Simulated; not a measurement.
# armchair GaN nanoribbon (N = 9, H edges): bands under strain, part 3 of 4

Aim: is the armchair GaN nanoribbon (N = 9, H edges) a metal or a semiconductor?

DFT PBE, plane waves, PAW; relaxation of a wire's period (the session's first sound run).

So far, band gap (eV): step 3 (bands of the perfect wire) 2.44.

## 4. Strain along the wire, period over the relaxed period 0.96, k-mesh 1×1×12

This step: DFT PBE, plane waves, PAW; relaxation at a fixed period.

The period is set to 0.96 times the relaxed one and the atoms relax within it: strain changes bond lengths and angles, which shifts the bands against each other. Against the first PBE run of this kind, the mesh along the wire has 12 points against 15.

The cell differs from the one that the last finished run ended in (c 5.569 → 5.346 Å).

Contents of input.yaml:

```yaml
crystal:
  lattice:
    - [22.467, 0.0, 0.0]
    - [0.0, 7.0, 0.0]
    - [0.0, 0.0, 5.3459820065]
  atoms:
    - { symbol: Ga, position: [0.213007817, 0.5, 0.996093947] }
    - { symbol: Ga, position: [0.356946104, 0.5, 0.003396755] }
    - { symbol: Ga, position: [0.5, 0.5, 0.003117988] }
    - { symbol: Ga, position: [0.643053896, 0.5, 0.003396755] }
    - { symbol: Ga, position: [0.786992183, 0.5, 0.996093947] }
    - { symbol: "N", position: [0.217252975, 0.5, 0.324709534] }
    - { symbol: "N", position: [0.357297439, 0.5, 0.336326377] }
    - { symbol: "N", position: [0.5, 0.5, 0.336259633] }
    - { symbol: "N", position: [0.642702561, 0.5, 0.336326377] }
    - { symbol: "N", position: [0.782747025, 0.5, 0.324709534] }
    - { symbol: H, position: [0.17822329, 0.5, 0.417806224] }
    - { symbol: H, position: [0.82177671, 0.5, 0.417806224] }
    - { symbol: Ga, position: [0.286155986, 0.5, 0.504118168] }
    - { symbol: Ga, position: [0.428643065, 0.5, 0.503246188] }
    - { symbol: Ga, position: [0.571356935, 0.5, 0.503246188] }
    - { symbol: Ga, position: [0.713844014, 0.5, 0.504118168] }
    - { symbol: "N", position: [0.285294498, 0.5, 0.836738103] }
    - { symbol: "N", position: [0.428455849, 0.5, 0.836482591] }
    - { symbol: "N", position: [0.571544151, 0.5, 0.836482591] }
    - { symbol: "N", position: [0.714705502, 0.5, 0.836738103] }
    - { symbol: H, position: [0.152674746, 0.5, 0.858780687] }
    - { symbol: H, position: [0.847325254, 0.5, 0.858780687] }
kpoints:
  mp_grid: { grid: [1, 1, 12] }
  band_path: { path: ["Γ", Z], npoints: 90 }
scf:
  occupations: { method: fermi_dirac, width: 0.05 }
hamiltonian:
  xc: pbe
relax:
  max_steps: 40
  f_tol: 0.02
output:
  stress: true
```

On the command line:

```bash
$ dft run input.yaml --threads 4 --pin off --max-ram 16384MiB --backend cpu --events-out ev --progress --plain --runs-dir out
```

Numbers of over 12 decimals in the logs are rounded to 6 here.

The log of the run:

```text
Warning: output.stress: scf.convergence.dr2_threshold = 1e-7 eV (the SCF's general default) is looser than the 2.2e-9 eV advised for a printed stress (1e-10 eV for each atom of the cell: 22). What an SCF threshold leaves in a stress goes as its square root, and in the free energy as the threshold itself, and one threshold admits the most on a small cell: [figures from the program's tests cut] Every solve of this run  [...]
[...]
Crystal: 22 atoms, lattice volume = 840.757 Å³
Basis set: ecut = 420 eV, 16449 PW (Γ), exchange–correlation on 320×96×72 points (8 copies of the dense FFT grid, shifted against one another)
Bands: 105, of which v1, the nominal top of the filled ones, is band 83 counted from 1 (82 counted from 0)
Symmetry: 4 space group operations
[...]
k-points: 7 of 12 (time reversal used)
[...]
SCF iter   1: F=—  HF=-37567.365013 eV  |F-HF|=—  |Δ(HF+E_count)|=         —  Δρ=2.20e-3  dr2=3.19e-2  ethr=1.77e-3  ⟨swp⟩=6.1  Hψ=3173  notcnv=0  defer=17
[...]
SCF iter   6: F=-37567.390852 eV  HF=-37567.390850 eV  |F-HF|=2.39e-6  |Δ(HF+E_count)|=   7.38e-6  Δρ=2.19e-5  dr2=4.10e-6  ethr=6.02e-9  ⟨swp⟩=5.0  Hψ=2593  notcnv=0
SCF 1 converged in 6 iterations: F = -37567.390852 eV  dr2 = 4.10e-6
[...]
relax step   1: F+E_penalty+E_count = -37567.39085214 eV  Δ(F+E_penalty+E_count) = +0.000e0 eV  max|allowed force component| = 1.299e0 eV/Å  Δτ_max = 0.0000 Å  (6 SCF iters, dr2 threshold 1.00e-5 eV, accepted)
[...]
SCF iter   6: F=-37567.630370 eV  HF=-37567.630375 eV  |F-HF|=5.28e-6  |Δ(HF+E_count)|=   3.54e-6  Δρ=3.80e-5  dr2=1.18e-5  ethr=5.50e-8  ⟨swp⟩=5.0  Hψ=2195  notcnv=0
SCF 2 converged in 6 iterations: F = -37567.630370 eV  dr2 = 1.18e-5
relax step   2: F+E_penalty+E_count = -37567.63036965 eV  Δ(F+E_penalty+E_count) = -2.395e-1 eV  max|allowed force component| = 6.418e-1 eV/Å  Δτ_max = 0.0869 Å  (6 SCF iters, dr2 threshold 1.00e-4 eV, accepted)
SCF iter   1: F=—  HF=-37567.777983 eV  |F-HF|=—  |Δ(HF+E_count)|=         —  Δρ=5.45e-3  dr2=1.58e-1  ethr=9.93e-4  ⟨swp⟩=4.1  Hψ=1774  notcnv=0  defer=92
[...]
SCF iter   6: F=-37567.734385 eV  HF=-37567.734391 eV  |F-HF|=6.39e-6  |Δ(HF+E_count)|=   6.02e-6  Δρ=3.59e-5  dr2=1.09e-5  ethr=1.55e-8  ⟨swp⟩=5.0  Hψ=2614  notcnv=0
SCF 3 converged in 6 iterations: F = -37567.734385 eV  dr2 = 1.09e-5
relax step   3: F+E_penalty+E_count = -37567.73438488 eV  Δ(F+E_penalty+E_count) = -1.040e-1 eV  max|allowed force component| = 1.366e-1 eV/Å  Δτ_max = 0.0662 Å  (6 SCF iters, dr2 threshold 2.57e-5 eV, accepted)
[...]
relax step   4: F+E_penalty+E_count = -37567.73480114 eV  Δ(F+E_penalty+E_count) = -4.163e-4 eV  max|allowed force component| = 1.015e-1 eV/Å  Δτ_max = 0.0218 Å  (6 SCF iters, dr2 threshold 1.17e-6 eV, accepted)
[...]
relax step   5: F+E_penalty+E_count = -37567.73629215 eV  Δ(F+E_penalty+E_count) = -1.491e-3 eV  max|allowed force component| = 1.725e-2 eV/Å  Δτ_max = 0.0150 Å  (6 SCF iters, dr2 threshold 6.44e-7 eV, accepted)
[...]
SCF iter   2: F=-37567.736292 eV  HF=-37567.736292 eV  |F-HF|=4.71e-9  |Δ(HF+E_count)|=   4.06e-5  Δρ=1.89e-6  dr2=2.49e-8  ethr=5.02e-11  ⟨swp⟩=4.6  Hψ=2544  notcnv=0
SCF 6 converged in 2 iterations: F = -37567.736292 eV  dr2 = 2.49e-8
relax step   6: F+E_penalty+E_count = -37567.73629217 eV  Δ(F+E_penalty+E_count) = -2.082e-8 eV  max|allowed force component| = 1.720e-2 eV/Å  Δτ_max = 0.0000 Å  (2 SCF iters, accepted)
[...]
the band table was solved once a step of the walk had ended and its energy, with any forces and stress, was formed, with the checks that follow a solve (3873 applications of the Hamiltonian). They found nothing against the state; the energy, forces and stress were not computed again (output.eigenvalues in the input reference)
[...]
SCF converged after 2 iterations
Free energy (F): -37567.736292 eV
[...]
Internal energy: -37567.736292 eV  (E = F + TS)
E sigma→0 (E₀):  -37567.736292 eV
Fermi energy:    -0.335994 eV
[...]
--- Forces (eV/Å), atoms counted from 1 ---
  atom   1  Ga    -0.00583657     0.00000000    -0.00395837
  atom   2  Ga    -0.00012549     0.00000000     0.00202504
  atom   3  Ga     0.00000000     0.00000000    -0.00025292
  atom   4  Ga     0.00012549     0.00000000     0.00202504
  atom   5  Ga     0.00583657     0.00000000    -0.00395837
  atom   6  N      0.00866771     0.00000000    -0.01719813
  atom   7  N     -0.00151171     0.00000000    -0.00117901
  atom   8  N      0.00000000     0.00000000    -0.00116301
  atom   9  N      0.00151171     0.00000000    -0.00117901
  atom  10  N     -0.00866771     0.00000000    -0.01719813
  atom  11  H     -0.00424791     0.00000000     0.00502845
  atom  12  H      0.00424791     0.00000000     0.00502845
  atom  13  Ga     0.00054025     0.00000000     0.00779125
  atom  14  Ga     0.00179223     0.00000000     0.00044159
  atom  15  Ga    -0.00179223     0.00000000     0.00044159
  atom  16  Ga    -0.00054025     0.00000000     0.00779125
  atom  17  N      0.00402385     0.00000000     0.00864118
  atom  18  N     -0.00023615     0.00000000    -0.00044967
  atom  19  N      0.00023615     0.00000000    -0.00044967
  atom  20  N     -0.00402385     0.00000000     0.00864118
  atom  21  H     -0.00505168     0.00000000    -0.00039749
  atom  22  H      0.00505168     0.00000000    -0.00039749
  max |Σ_I F_I| component: 7.38e-5 eV/Å
--- Stress (GPa, compression-positive) ---
        0.012795       0.000000       0.000000
        0.000000       0.248616       0.000000
        0.000000       0.000000       3.408792
  P = ⅓ Tr σ = 1.2234 GPa (12.234 kbar)
--- Band table (eV; the first three rows and the last of 7) ---
  k-point 0: bands = [... 79 lower, -1.7714, -1.7374, -1.7003, -1.6226, 0.9127, 1.6918, 2.5177, 2.8652, ... 18 higher]
  k-point 1: bands = [... 79 lower, -1.8695, -1.7706, -1.7308, -1.6572, 0.9930, 1.7221, 2.5236, 2.8820, ... 18 higher]
  k-point 2: bands = [... 79 lower, -2.0479, -1.9063, -1.7784, -1.7573, 1.2055, 1.8195, 2.5464, 2.8453, ... 18 higher]
  k-point 6: bands = [... 79 lower, -2.5286, -2.2307, -2.1553, -2.0310, 2.4932, 2.5248, 2.6777, 2.7380, ... 18 higher]
--- Relaxed structure (6 steps of the walk, 6 accepted, 0 SCFs on fresh bases) ---
  F+E_penalty+E_count = -37567.73629217 eV   max|allowed force component| = 1.720e-2 eV/Å
  atoms:
    - { symbol: Ga, position: [0.206910, 0.5, 0.990892] }
    - { symbol: Ga, position: [0.354092, 0.5, -0.00150491] }
    - { symbol: Ga, position: [0.5, 0.5, -0.00143337] }
    - { symbol: Ga, position: [0.645908, 0.5, -0.00150491] }
    - { symbol: Ga, position: [0.793090, 0.5, 0.990892] }
    - { symbol: N, position: [0.211092, 0.5, 0.330433] }
    - { symbol: N, position: [0.354620, 0.5, 0.340707] }
    - { symbol: N, position: [0.5, 0.5, 0.340812] }
    - { symbol: N, position: [0.645380, 0.5, 0.340707] }
    - { symbol: N, position: [0.788908, 0.5, 0.330433] }
    - { symbol: H, position: [0.173392, 0.5, 0.435742] }
    - { symbol: H, position: [0.826608, 0.5, 0.435742] }
    - { symbol: Ga, position: [0.282141, 0.5, 0.499382] }
    - { symbol: Ga, position: [0.427298, 0.5, 0.498817] }
    - { symbol: Ga, position: [0.572702, 0.5, 0.498817] }
    - { symbol: Ga, position: [0.717859, 0.5, 0.499382] }
    - { symbol: N, position: [0.280948, 0.5, 0.841982] }
    - { symbol: N, position: [0.427064, 0.5, 0.841124] }
    - { symbol: N, position: [0.572936, 0.5, 0.841124] }
    - { symbol: N, position: [0.719052, 0.5, 0.841982] }
    - { symbol: H, position: [0.147853, 0.5, 0.840124] }
    - { symbol: H, position: [0.852147, 0.5, 0.840124] }
```

The job ended after 3.5 min (4 threads of Arm Neoverse V2, shared host; peak memory 4.6 GiB).

Step by step:

| step | energy less that of the first step (eV) | largest force component (eV/Å) |
| --- | --- | --- |
| 1 | 0.0000 | 1.2990 |
| 2 | -0.2395 | 0.6418 |
| 3 | -0.3435 | 0.1366 |
| 4 | -0.3439 | 0.1015 |
| 5 | -0.3454 | 0.0173 |
| 6 | -0.3454 | 0.0172 |

The run keeps the 4 symmetry operations that it works with, so distortions that break them were not tested.

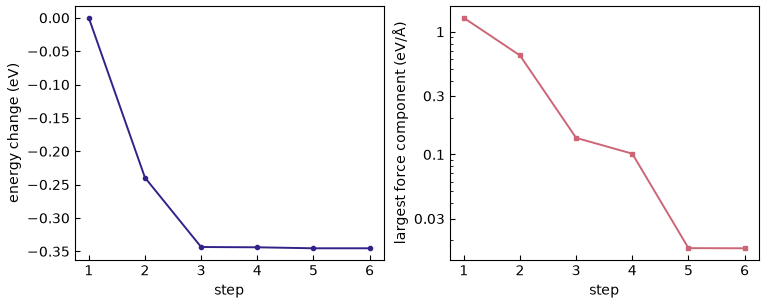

Energy and largest force along the relaxation.

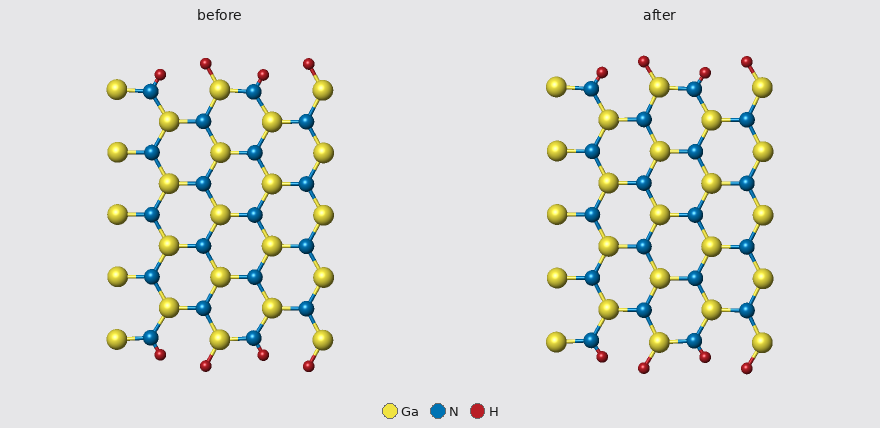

The structure before and after the relaxation, drawn at the same scale.

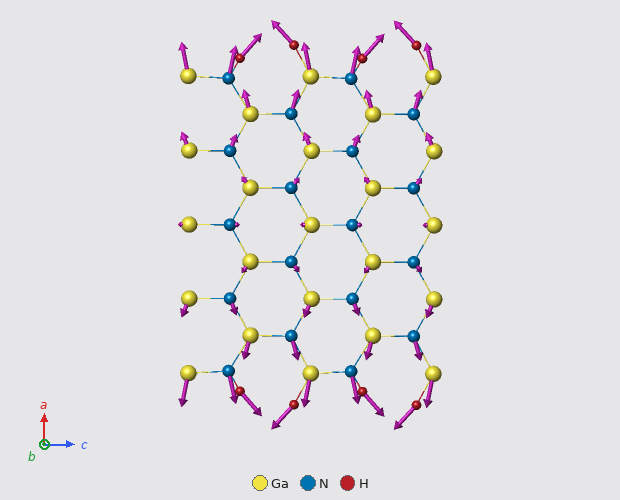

Displacements in the relaxation, exaggerated; the longest in the cell stands for 0.15 Å. 1×1×2 cells are drawn. Some periodic images of atoms are drawn too.

The atoms that moved most (Å):

| atom | dx | dy | dz | length |
| --- | --- | --- | --- | --- |
| H21 | -0.108 | 0.000 | -0.100 | 0.147 |
| H22 | 0.108 | 0.000 | -0.100 | 0.147 |
| H12 | 0.109 | 0.000 | 0.096 | 0.145 |
| H11 | -0.109 | 0.000 | 0.096 | 0.145 |
| N6 | -0.138 | 0.000 | 0.031 | 0.142 |
| N10 | 0.138 | 0.000 | 0.031 | 0.142 |
| Ga5 | 0.137 | 0.000 | -0.028 | 0.140 |
| Ga1 | -0.137 | 0.000 | -0.028 | 0.140 |

Final coordinates:

```cif
data_structure
_symmetry_space_group_name_H-M 'P 1'
_symmetry_Int_Tables_number 1
_cell_length_a 22.4670
_cell_length_b 7.0000
_cell_length_c 5.3460
_cell_angle_alpha 90.000
_cell_angle_beta 90.000
_cell_angle_gamma 90.000
_cell_volume 840.76
loop_
_atom_site_label
_atom_site_type_symbol
_atom_site_fract_x
_atom_site_fract_y
_atom_site_fract_z
_atom_site_occupancy
Ga1 Ga 0.20691 0.50000 0.99089 1
Ga2 Ga 0.35409 0.50000 0.99850 1
Ga3 Ga 0.50000 0.50000 0.99857 1
Ga4 Ga 0.64591 0.50000 0.99850 1
Ga5 Ga 0.79309 0.50000 0.99089 1
N6 N 0.21109 0.50000 0.33043 1
N7 N 0.35462 0.50000 0.34071 1
N8 N 0.50000 0.50000 0.34081 1
N9 N 0.64538 0.50000 0.34071 1
N10 N 0.78891 0.50000 0.33043 1
H11 H 0.17339 0.50000 0.43574 1
H12 H 0.82661 0.50000 0.43574 1
Ga13 Ga 0.28214 0.50000 0.49938 1
Ga14 Ga 0.42730 0.50000 0.49882 1
Ga15 Ga 0.57270 0.50000 0.49882 1
Ga16 Ga 0.71786 0.50000 0.49938 1
N17 N 0.28095 0.50000 0.84198 1
N18 N 0.42706 0.50000 0.84112 1
N19 N 0.57294 0.50000 0.84112 1
N20 N 0.71905 0.50000 0.84198 1
H21 H 0.14785 0.50000 0.84012 1
H22 H 0.85215 0.50000 0.84012 1
```

This step gave:

```
band gap : 2.535 eV
```

The electronic bands at the labelled points (eV, zero at the Fermi level; v1 is the highest filled band, c1 the lowest empty one):

| point | v4 | v3 | v2 | v1 | c1 | c2 | c3 | c4 |
| --- | --- | --- | --- | --- | --- | --- | --- | --- |
| Γ | -1.44 | -1.40 | -1.36 | -1.29 | 1.25 | 2.03 | 2.85 | 3.20 |
| Z | -2.19 | -1.89 | -1.82 | -1.70 | 2.83 | 2.86 | 3.01 | 3.07 |

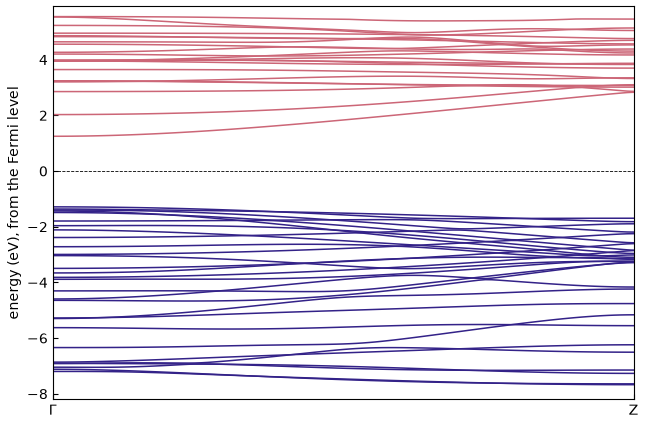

Electronic bands along the path; lines of filled and empty bands in two colours.

The gap is 2.54 eV, against 2.44 eV under PBE at the relaxed period.

## 5. Strain along the wire, period over the relaxed period 0.98, k-mesh 1×1×11

The period is set to 0.98 times the relaxed one and the atoms relax within it: strain changes bond lengths and angles, which shifts the bands against each other. Against the first PBE run of this kind, the mesh along the wire has 11 points against 15.

The cell differs from the one that the last finished run ended in (c 5.346 → 5.457 Å).

input.yaml, as its differences from that of step 4:

```diff
@@ -4,3 +4,3 @@
     - [0.0, 7.0, 0.0]
-    - [0.0, 0.0, 5.3459820065]
+    - [0.0, 0.0, 5.4573566316]
   atoms:
@@ -29,3 +29,3 @@
 kpoints:
-  mp_grid: { grid: [1, 1, 12] }
+  mp_grid: { grid: [1, 1, 11] }
   band_path: { path: ["Γ", Z], npoints: 90 }
```

The log of the run:

```text
[...]
Crystal: 22 atoms, lattice volume = 858.273 Å³
Basis set: ecut = 420 eV, 16783 PW (Γ), exchange–correlation on 320×96×80 points (8 copies of the dense FFT grid, shifted against one another)
Bands: 105, of which v1, the nominal top of the filled ones, is band 83 counted from 1 (82 counted from 0)
Symmetry: 4 space group operations
[...]
- { symbol: Ga, position: [0.572002, 0.500000, 0.501265] }
    - { symbol: Ga, position: [0.715773, 0.500000, 0.501960] }
    - { symbol: N, position: [0.283214, 0.500000, 0.839277] }
    - { symbol: N, position: [0.427791, 0.500000, 0.838709] }
    - { symbol: N, position: [0.572209, 0.500000, 0.838709] }
    - { symbol: N, position: [0.716786, 0.500000, 0.839277] }
    - { symbol: H, position: [0.150395, 0.500000, 0.849251] }
    - { symbol: H, position: [0.849605, 0.500000, 0.849251] }
[key lines of the parts left out:]
SCF converged after 6 iterations
Free energy (F): -37568.016891 eV
Fermi energy:    -0.447980 eV
P = ⅓ Tr σ = 0.6556 GPa (6.556 kbar)
```

It took 3.3 min on 4 threads; peak memory 4.8 GiB; 13 min of CPU time.

The steps of the relaxation:

| step | energy less that of the first step (eV) | largest force component (eV/Å) |
| --- | --- | --- |
| 1 | 0.0000 | 0.5705 |
| 2 | -0.0536 | 0.2859 |
| 3 | -0.0755 | 0.0582 |
| 4 | -0.0756 | 0.0392 |
| 5 | -0.0758 | 0.0089 |

The run keeps the 4 symmetry operations that it works with, so distortions that break them were not tested.

The atoms that moved most (Å):

| atom | dx | dy | dz | length |
| --- | --- | --- | --- | --- |
| H21 | -0.051 | 0.000 | -0.052 | 0.073 |
| H22 | 0.051 | 0.000 | -0.052 | 0.073 |
| H12 | 0.053 | 0.000 | 0.047 | 0.071 |
| H11 | -0.053 | 0.000 | 0.047 | 0.071 |
| N6 | -0.067 | 0.000 | 0.015 | 0.069 |
| N10 | 0.067 | 0.000 | 0.015 | 0.069 |
| Ga5 | 0.067 | 0.000 | -0.014 | 0.068 |
| Ga1 | -0.067 | 0.000 | -0.014 | 0.068 |

The relaxed structure:

```xyz
22
Lattice="22.4670 0.0000 0.0000 0.0000 7.0000 0.0000 0.0000 0.0000 5.4574" Properties=species:S:1:pos:R:3
Ga    4.7191    3.5000    5.4222
Ga    7.9888    3.5000    0.0065
Ga   11.2335    3.5000    0.0059
Ga   14.4782    3.5000    0.0065
Ga   17.7479    3.5000    5.4222
N     4.8135    3.5000    1.7875
N     7.9985    3.5000    1.8469
N    11.2335    3.5000    1.8471
N    14.4685    3.5000    1.8469
N    17.6535    3.5000    1.7875
H     3.9507    3.5000    2.3272
H    18.5163    3.5000    2.3272
Ga    6.3857    3.5000    2.7394
Ga    9.6158    3.5000    2.7356
Ga   12.8512    3.5000    2.7356
Ga   16.0813    3.5000    2.7394
N     6.3630    3.5000    4.5802
N     9.6112    3.5000    4.5771
N    12.8558    3.5000    4.5771
N    16.1040    3.5000    4.5802
H     3.3789    3.5000    4.6347
H    19.0881    3.5000    4.6347
```

Electronic bands along the path, in eV, zero at the Fermi level; v1 is the highest filled band, c1 the lowest empty one:

| point | v4 | v3 | v2 | v1 | c1 | c2 | c3 | c4 |
| --- | --- | --- | --- | --- | --- | --- | --- | --- |
| Γ | -1.50 | -1.38 | -1.34 | -1.27 | 1.23 | 2.02 | 2.86 | 3.25 |
| Z | -2.15 | -1.84 | -1.77 | -1.64 | 2.85 | 2.87 | 3.09 | 3.11 |

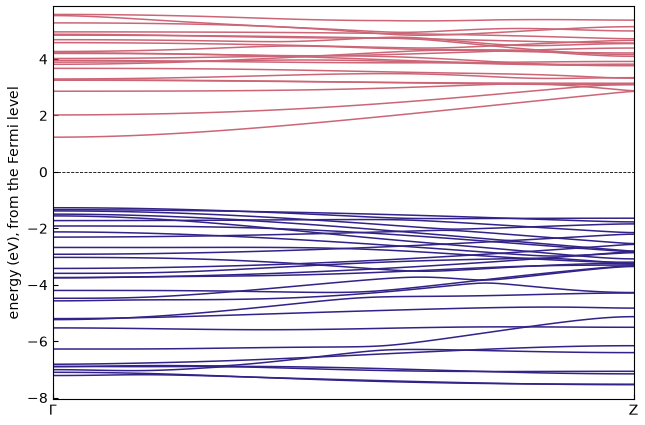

Electronic bands along the path; lines of filled and empty bands in two colours.

The gap is 2.50 eV, against 2.44 eV under PBE at the relaxed period.

[end of part 3 of 4]

[Logs are printed without paths, hosts, clocks, repeated set-up lines and the standing remarks that a program may print on its own settings, such as how far it seeks lower states.]

[Hosts, paths, dates, database ids (printed as entryN), source tags and the programs' standing remarks are cut or masked in the printed files.]
